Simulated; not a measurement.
**Field-gradient calculation of TiO$_{2}$ (part 2 of 2)**

Continued. System: TiO$_{2}$ (P2₁/c, 12 atoms in the cell). Method: DFT, PBEsol, plane-wave PAW, default files, scalar-relativistic, no spin polarisation; cutoff 420 eV, 7×6×7 k-mesh, Fermi–Dirac smearing of 0.02 eV. It belongs to a series of runs on one base structure; here: functional PBEsol at the relaxed positions.

Geometry of the input (Å; fractional positions):
```
4.5890  0.0000  0.0000
0.0000  4.8490  0.0000
-0.7082  0.0000  4.6828
Ti 0.2790  0.0466  0.2112
Ti 0.7210  0.5466  0.2888
Ti 0.7210  0.9534  0.7888
Ti 0.2790  0.4534  0.7112
O  0.0856  0.3732  0.3028
O  0.9144  0.8732  0.1972
O  0.9144  0.6268  0.6972
O  0.0856  0.1268  0.8028
O  0.4338  0.7639  0.4896
O  0.5662  0.2639  0.0104
O  0.5662  0.2361  0.5104
O  0.4338  0.7361  0.9896
```

## Output, continued
```
  k-point 1: bands = ["-44.1438", "-44.0918", "-44.0815", "-44.0799", "-20.8325", "-20.7839", "-20.7574", "-20.6221", "-20.5548", "-20.5514", "-20.4868", "-20.4668", "-20.4278", "-20.4263", "-20.3828", "-20.3410", "-7.0244", "-5.2608", "-5.1017", "-4.7412", "-4.4892", "-4.4663", "-4.4600", "-4.3587", "5.7230", "5.8543", "6.5904", "6.6695", "6.7191", "6.9285", "7.6482", "8.0112", "8.0981", "8.1864", "8.6928", "8.9525", "9.3150", "9.4982", "9.8136", "9.9070", "10.1225", "10.5046", "10.6346", "10.7037", "10.8858", "11.6870", "11.7652", "11.8997", "14.5951", "14.7559", "15.0009", "15.1812", "15.4549", "16.0429", "16.1368", "16.1600", "16.2726", "16.7634", "17.0048", "17.0989"]
  k-point 2: bands = ["-44.1350", "-44.0973", "-44.0825", "-44.0820", "-20.7986", "-20.7627", "-20.7127", "-20.6476", "-20.6105", "-20.5231", "-20.4907", "-20.4715", "-20.4230", "-20.4207", "-20.3936", "-20.3902", "-6.7611", "-5.4530", "-5.1736", "-4.7956", "-4.5086", "-4.5027", "-4.4273", "-4.3433", "5.8688", "5.9644", "6.6806", "6.8757", "7.1126", "7.2723", "7.4778", "7.9188", "7.9857", "8.2428", "8.8629", "8.8663", "8.9265", "9.5731", "9.7393", "9.7536", "10.1719", "10.2671", "10.4499", "10.4787", "10.6024", "11.6599", "11.7098", "11.7985", "14.6930", "14.8597", "14.9556", "15.0529", "15.6525", "15.9896", "16.1520", "16.1566", "16.3811", "16.5631", "17.0468", "17.0954"]
  k-point 99: bands = ["-44.1125", "-44.1125", "-44.0858", "-44.0858", "-20.7871", "-20.7871", "-20.7124", "-20.7124", "-20.5628", "-20.5628", "-20.4790", "-20.4790", "-20.4165", "-20.4165", "-20.3761", "-20.3761", "-5.8855", "-5.8855", "-4.9656", "-4.9656", "-4.7918", "-4.7918", "-4.3652", "-4.3652", "6.3112", "6.3112", "6.6760", "6.6760", "7.2329", "7.2329", "7.4978", "7.4978", "8.4047", "8.4047", "8.6508", "8.6508", "9.2425", "9.2425", "9.8202", "9.8202", "10.3570", "10.3570", "10.5512", "10.5512", "10.8481", "10.8481", "11.1581", "11.1581", "14.9872", "14.9872", "15.1897", "15.1897", "15.7186", "15.7186", "15.9406", "15.9406", "16.1859", "16.1859", "17.0738", "17.0738"]
--- Löwdin populations: 12 sites ---
  site symbol       q [e]
     0     Ti     10.7374
     1     Ti     10.7374
     2     Ti     10.7374
     3     Ti     10.7374
     4      O      6.5733
     5      O      6.5733
     6      O      6.5733
     7      O      6.5733
     8      O      6.6067
     9      O      6.6067
    10      O      6.6067
    11      O      6.6067
  spilling = 0.003439 (of n_electrons = 96.000000)
```

## File populations.tsv
```
# site	symbol	l	j	q
# orbitals = lowdin
# n_electrons = 96.000000
# spilling = 0.003439
0	Ti	0_3S	-	1.913978
0	Ti	0_4S	-	0.464414
0	Ti	1_3P	-	5.985689
0	Ti	2_3D	-	2.373307
1	Ti	0_3S	-	1.913978
1	Ti	0_4S	-	0.464414
1	Ti	1_3P	-	5.985689
1	Ti	2_3D	-	2.373307
2	Ti	0_3S	-	1.913978
2	Ti	0_4S	-	0.464414
2	Ti	1_3P	-	5.985689
2	Ti	2_3D	-	2.373307
3	Ti	0_3S	-	1.913978
3	Ti	0_4S	-	0.464414
3	Ti	1_3P	-	5.985689
3	Ti	2_3D	-	2.373307
4	O	0_2S	-	1.735461
4	O	1_2P	-	4.837879
5	O	0_2S	-	1.735461
5	O	1_2P	-	4.837879
6	O	0_2S	-	1.735461
6	O	1_2P	-	4.837879
7	O	0_2S	-	1.735461
7	O	1_2P	-	4.837879
8	O	0_2S	-	1.729422
8	O	1_2P	-	4.877321
9	O	0_2S	-	1.729422
9	O	1_2P	-	4.877321
10	O	0_2S	-	1.729422
10	O	1_2P	-	4.877321
11	O	0_2S	-	1.729422
11	O	1_2P	-	4.877321
```

## File rho_z.tsv
```
# z_ang	rho[e/angstrom^3]
# format = dft-planar-average/11
# lattice	4.589000000	0.000000000	0.000000000
# lattice	0.000000000	4.849000000	0.000000000
# lattice	-0.708199387	0.000000000	4.682750221
# sites	12
# site	22	1.130717329	0.225728519	0.989104342
# site	22	3.104182978	2.650228519	1.352270768
# site	22	2.750083285	4.623271481	3.693645878
# site	22	0.776617636	2.198771481	3.330479453
# site	8	0.178329581	1.809847144	1.417992057
# site	8	4.056570725	4.234347144	0.923383053
# site	8	3.702471032	3.039152856	3.264758163
# site	8	-0.175770112	0.614652856	3.759367168
# site	8	1.644180016	3.704236954	2.292479300
# site	8	2.590720291	1.279736954	0.048895810
# site	8	2.236620598	1.144763046	2.390270921
# site	8	1.290080322	3.569263046	4.633854410
0.000000	7.467751e-1
0.148000	7.227126e-1
0.296000	6.769923e-1
0.444000	6.768621e-1
0.592000	7.755965e-1
0.740000	9.575492e-1
0.888000	1.162699e0
1.036000	1.328067e0
1.184000	1.393032e0
1.332000	1.328067e0
1.480000	1.162699e0
1.628000	9.575492e-1
1.776000	7.755965e-1
1.924000	6.768621e-1
2.072000	6.769923e-1
2.220000	7.227126e-1
2.368000	7.467751e-1
2.516000	7.227126e-1
2.664000	6.769923e-1
2.812000	6.768621e-1
2.960000	7.755965e-1
3.108000	9.575492e-1
3.256000	1.162699e0
3.404000	1.328067e0
3.552000	1.393032e0
3.700000	1.328067e0
3.848000	1.162699e0
3.996000	9.575492e-1
4.144000	7.755965e-1
4.292000	6.768621e-1
4.440000	6.769923e-1
4.588000	7.227126e-1
```

## File v_z.tsv
```
# z_ang	v_es[eV]	v_tot[eV]
# format = dft-planar-average/11
# xc	pbesol
# density_cutoff_ev	1680
# datasets	Ti=:simpson_from_first_knot:soft:shift=-797321	O=:simpson_from_first_knot:soft:shift=-234619
# lattice	4.589000000	0.000000000	0.000000000
# lattice	0.000000000	4.849000000	0.000000000
# lattice	-0.708199387	0.000000000	4.682750221
# sites	12
# site	22	1.130717329	0.225728519	0.989104342
# site	22	3.104182978	2.650228519	1.352270768
# site	22	2.750083285	4.623271481	3.693645878
# site	22	0.776617636	2.198771481	3.330479453
# site	8	0.178329581	1.809847144	1.417992057
# site	8	4.056570725	4.234347144	0.923383053
# site	8	3.702471032	3.039152856	3.264758163
# site	8	-0.175770112	0.614652856	3.759367168
# site	8	1.644180016	3.704236954	2.292479300
# site	8	2.590720291	1.279736954	0.048895810
# site	8	2.236620598	1.144763046	2.390270921
# site	8	1.290080322	3.569263046	4.633854410
0.000000	8.457709e0	-3.121398e0
0.148000	8.441009e0	-3.168922e0
0.296000	8.191816e0	-3.586987e0
0.444000	7.529205e0	-4.554103e0
0.592000	6.735729e0	-5.696675e0
0.740000	5.493504e0	-7.304008e0
0.888000	3.691202e0	-9.423073e0
1.036000	2.366834e0	-1.099150e1
1.184000	1.925196e0	-1.154291e1
1.332000	2.366834e0	-1.099150e1
1.480000	3.691202e0	-9.423073e0
1.628000	5.493504e0	-7.304008e0
1.776000	6.735729e0	-5.696675e0
1.924000	7.529205e0	-4.554103e0
2.072000	8.191816e0	-3.586987e0
2.220000	8.441009e0	-3.168922e0
2.368000	8.457709e0	-3.121398e0
2.516000	8.441009e0	-3.168922e0
2.664000	8.191816e0	-3.586987e0
2.812000	7.529205e0	-4.554103e0
2.960000	6.735729e0	-5.696675e0
3.108000	5.493504e0	-7.304008e0
3.256000	3.691202e0	-9.423073e0
3.404000	2.366834e0	-1.099150e1
3.552000	1.925196e0	-1.154291e1
3.700000	2.366834e0	-1.099150e1
3.848000	3.691202e0	-9.423073e0
3.996000	5.493504e0	-7.304008e0
4.144000	6.735729e0	-5.696675e0
4.292000	7.529205e0	-4.554103e0
4.440000	8.191816e0	-3.586987e0
4.588000	8.441009e0	-3.168922e0
```

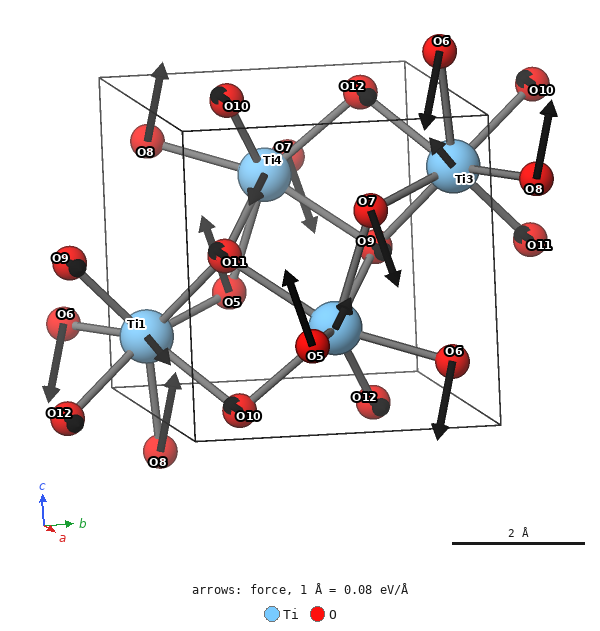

*Forces on the atoms as black arrows (ball-and-stick view of the cell of the calculation, seen slightly off an axis; bonded neighbours outside the cell are drawn too; atoms are numbered from 1 in the order of the input).*

The largest act on O5, O6, O7, O8 (0.10 eV/Å); O9, O10, O11, O12 (0.05 eV/Å); all 4 Ti atoms (0.05 eV/Å). The geometry is not a stationary point of this energy.

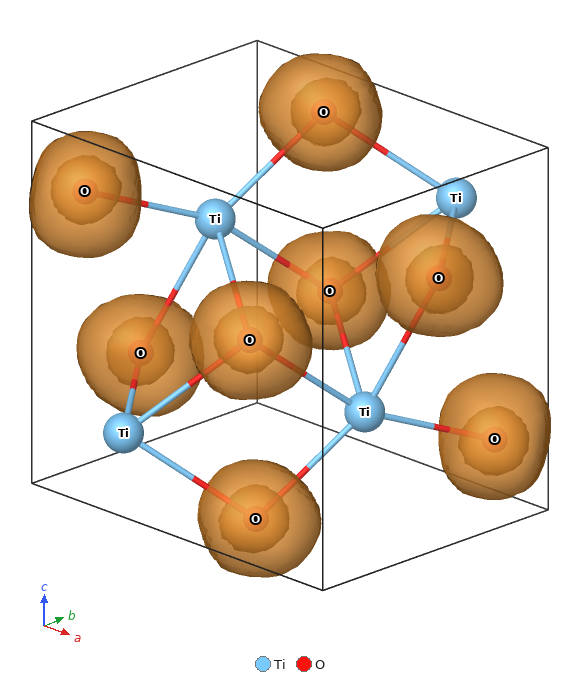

*Isosurface of the electron localisation function at 0.75 (orange), seen at an oblique angle. Only the valence region is drawn (cores and ρ < 0.01 e/Å³ removed). Sticks mark near contacts. The outline is the cell set on symmetry axes.*

Profiles from the grid: Ti–O (1.86 Å): the ELF is about 0.25 at the midpoint. Ti–O (1.96 Å): the ELF is about 0.25 at the midpoint. The plotted fields are those of the smooth pseudo-waves, so they aren't physical inside the PAW spheres.

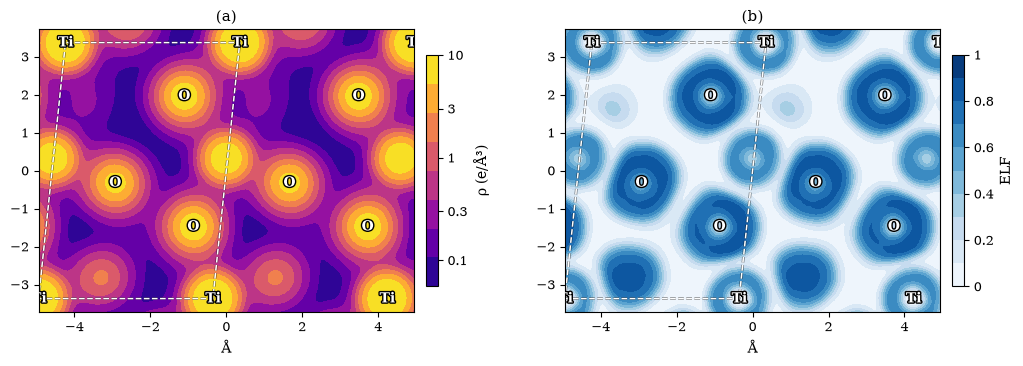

*(a) valence pseudo-density; (b) electron localisation function on the (011) plane of the conventional cell.*

Ti–O (1.96 Å): ρ is about 0.71 e/Å³ halfway; the ELF is about 0.25 at the midpoint. Ti–O (2.03 Å): ρ at the midpoint is about 0.6 e/Å³; the ELF is about 0.20 at the midpoint. Away from the nuclei the density in this plane falls to 0.06 e/Å³ at its lowest. The strong features right at Ti lie inside the PAW spheres (semicore, d or f shells) and say nothing about bonding.

Cost: the run behind this (12 atoms in its input) took 4 s of wall time on 4 threads of AMD EPYC 9R45 (Zen 5), with a peak memory of 0.85 GiB. Launch command: `dft run input.yaml --threads 4 --pin off --max-ram 8192MiB --backend cpu --events-out ev --progress --plain --runs-dir out`. The host was shared, so the time is rough. The program was a development build.
